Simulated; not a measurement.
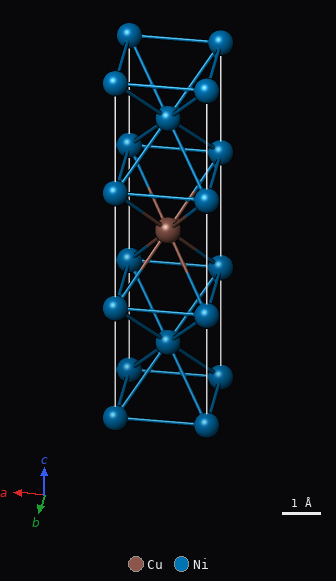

Normal modes of a crystal of CuNi5 (a generated structure), space group P4/mmm (No. 123), at the zone centre. A ball-and-stick model of the cell of the calculation, seen from a free direction.

Level of theory: DFT PBE, scalar-relativistic, plane waves, PAW.

Input
```yaml
crystal:
  lattice:
    - [2.4995385844, 0.0, 0.0]
    - [0.0, 2.4995385844, 0.0]
    - [0.0, 0.0, 10.6208687987]
  atoms:
    - { symbol: Cu, position: [0.5, 0.5, 0.5] }
    - { symbol: Ni, position: [0.0, 0.0, 0.6719744999], spin: 0.57 }
    - { symbol: Ni, position: [0.5, 0.5, 0.8348816555], spin: 0.72 }
    - { symbol: Ni, position: [0.0, 0.0, 0.0], spin: 0.75 }
    - { symbol: Ni, position: [0.5, 0.5, 0.1651183445], spin: 0.72 }
    - { symbol: Ni, position: [0.0, 0.0, 0.3280255001], spin: 0.57 }
basis:
  ecutwfc: 420
kpoints:
  mp_grid: { grid: [14, 14, 4] }
hamiltonian:
  xc: pbe
scf:
  occupations: { method: gaussian, width: 0.2 }
output:
  eigenvalues: true
  populations: true
magnetization:
  spin_polarized: true
phonons:
  method: dfpt
  eigenvectors: true
```

Launched with:
```bash
dft run input.yaml --threads 4 --pin off --max-ram 8192MiB --backend cpu --events-out ev --progress --plain --runs-dir out
```

The frequencies depend somewhat on the k-mesh and the smearing.

List the optical modes.

The calculation's cell holds 6 atoms, so there are 15 optical modes, in 10 levels. The optical modes span 2E_g + 3E_u + 2A₁g + 3A₂u. No level is unstable.

```json
{"level": "1", "symmetry": "E_g", "frequency (cm⁻¹)": "103", "activity": "Raman-active"}
{"level": "2", "symmetry": "E_u", "frequency (cm⁻¹)": "108", "activity": "infrared-active"}
{"level": "3", "symmetry": "A₁g", "frequency (cm⁻¹)": "153", "activity": "Raman-active"}
{"level": "4", "symmetry": "A₂u", "frequency (cm⁻¹)": "158", "activity": "infrared-active"}
{"level": "5", "symmetry": "E_u", "frequency (cm⁻¹)": "170", "activity": "infrared-active"}
{"level": "6", "symmetry": "E_g", "frequency (cm⁻¹)": "186", "activity": "Raman-active"}
{"level": "7", "symmetry": "E_u", "frequency (cm⁻¹)": "208", "activity": "infrared-active"}
{"level": "8", "symmetry": "A₂u", "frequency (cm⁻¹)": "247", "activity": "infrared-active"}
{"level": "9", "symmetry": "A₁g", "frequency (cm⁻¹)": "259", "activity": "Raman-active"}
{"level": "10", "symmetry": "A₂u", "frequency (cm⁻¹)": "280", "activity": "infrared-active"}
```

In this calculation the crystal has no gap, so free carriers would screen its infrared response.

The modes drawn as arrows (one member of each degenerate set), 6 of the levels:

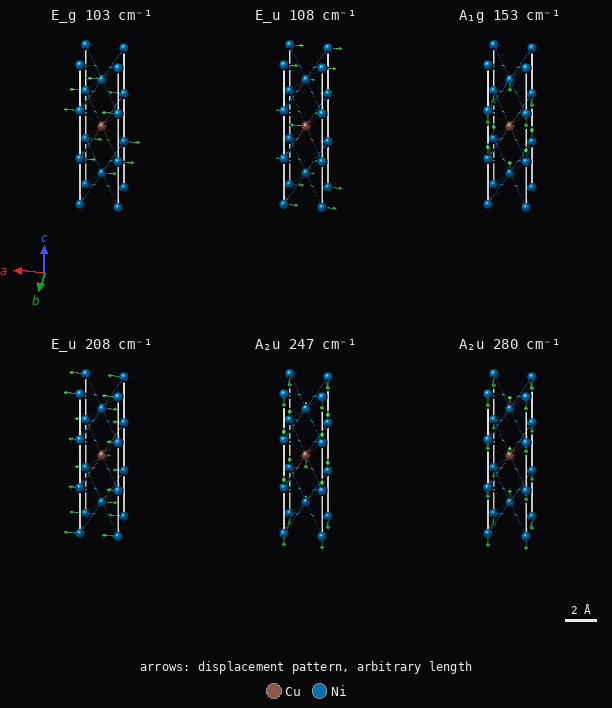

Run time: the PBE phonon run behind this took 13 min of wall time on 4 threads of Arm Neoverse V1, with a peak memory of 4.4 GiB. The host was shared, so the time is rough. The program was a development build.
